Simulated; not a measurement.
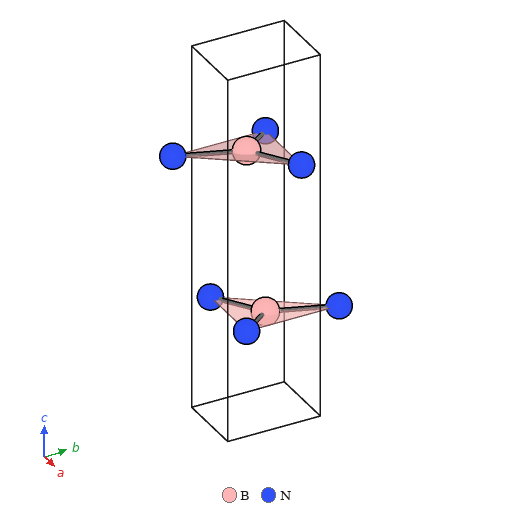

System: BN, space group P6_3/mmc (No. 194) (cell built by us, not taken from a database). The picture shows the cell.

The given structure:
```xyz
4
Lattice="2.5043 0.0000 0.0000 -1.2521 2.1688 0.0000 0.0000 0.0000 7.0703" Properties=species:S:1:pos:R:3 pbc="T T T"
B     0.0000    1.4458    1.7676
B     1.2521    0.7229    5.3027
N     1.2521    0.7229    1.7676
N     0.0000    1.4458    5.3027
```

Method: Born effective charges by linear response at the zone centre, in units of the proton charge, Cartesian axes of the given cell; DFT, PBEsol, plane waves, PAW. Level: PBEsol, no spin polarisation.

periodic directions 3; potentials PAW; wave cutoff 420 eV; k mesh 9×9×4.

Predict the mean Born effective charge of each atom. The cases: B 1; B 2; N 1; N 2.

All are equal in size, 2.02 e, and the charges add up to 0.00 e. B 1, B 2, N 1 and N 2 are equally anisotropic; for B 1: its diagonal components run from 0.64 to 2.71 e. The Born charge xx, in e, is 2.71 for B 1, 2.71 for B 2, −2.71 for N 1 and −2.71 for N 2. The Born charge zz, in e, is 0.638 for B 1, 0.638 for B 2, −0.638 for N 1 and −0.638 for N 2.

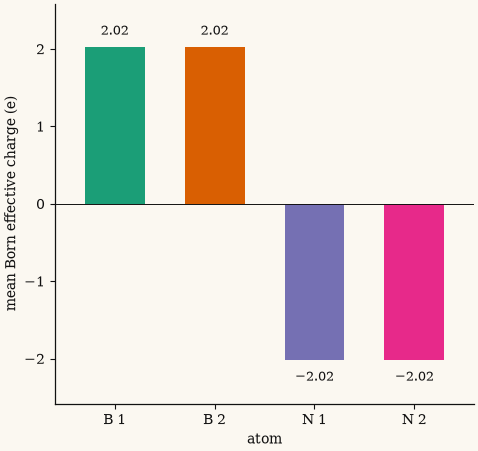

Timing: the PBEsol phonon run behind this took 55 s of wall time on 2 threads of Intel Xeon at 2.5 GHz (Skylake/Cascade Lake), with a peak memory of 0.5 GiB. Launch command: `dft run input.yaml --threads 2 --pin off --max-ram 2211MiB --backend cpu --events-out ev --progress --plain --runs-dir out`. The host was shared with other jobs. The program was a development build.
